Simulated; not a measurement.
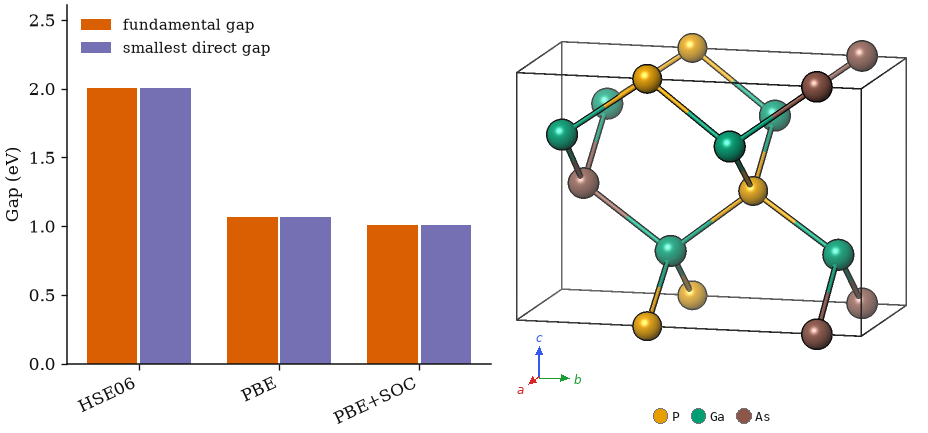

Gaps of Ga$_{2}$AsP, space group Pmn2_1, 8 atoms in the cell, at several levels of theory on one cell (plane waves and PAW; edges over the mesh and the special points).

Question: How does the gap depend on the level, and does its kind change?

Answer: In rising order: PBE+SOC 1.01 eV, PBE 1.06 eV and HSE06 2.01 eV. It is direct at every level.

Timing: 3 timed runs behind this (inputs of 8 atoms) took 30 s to 2.2 min of wall time each, on 4 threads of Arm Neoverse V2. The hosts were shared, and the program was a development build.
